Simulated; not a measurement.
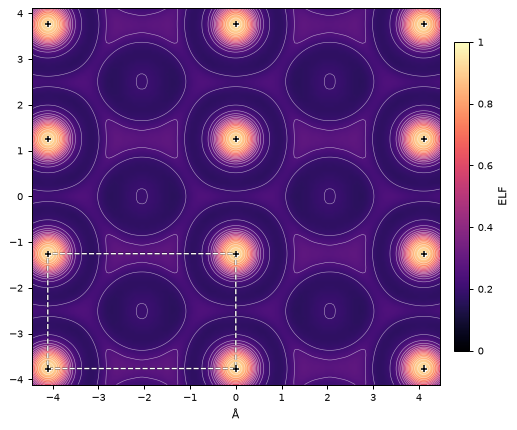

The electron localisation function on a plane through atoms (crosses mark nuclei in the plane).

Method: DFT, BLYP, plane waves (420 eV) with PAW, scalar-relativistic.

Candidates:
A. Cu, a = 2.51 Å, b = 2.51 Å, c = 4.11 Å, α = 90.01°, β = 90.01°, γ = 120.01°. Space group P6₃/mmc; set up as Cu, beta-Sn type; a generated structure, not necessarily the stable one; changed on purpose from its base cell (volume × 0.88); computed pressure about 20 GPa in this cell; computed without spin polarisation.
B. Ba, a = 6.54 Å, b = 6.54 Å, c = 6.54 Å, α = 90.00°, β = 90.00°, γ = 90.00°. Space group Fm-3m; set up as Ba, fcc; a generated structure, not necessarily the stable one; changed on purpose from its base cell (volume × 1.04).

**Which candidate gave the map?**

Candidate A: Cu on the (11̄0) plane of the conventional cell, which holds Cu. Cu–Cu (2.51 Å): the ELF is about 0.20 at the midpoint (no localised pair shows between them).

Of two timed runs behind this (BLYP equation of state), the shorter needed 1.9 s of wall time and the longer 9.8 s, on 2 threads of Arm Neoverse V1 or Arm Neoverse V2. The hosts were shared, and the program was a development build.
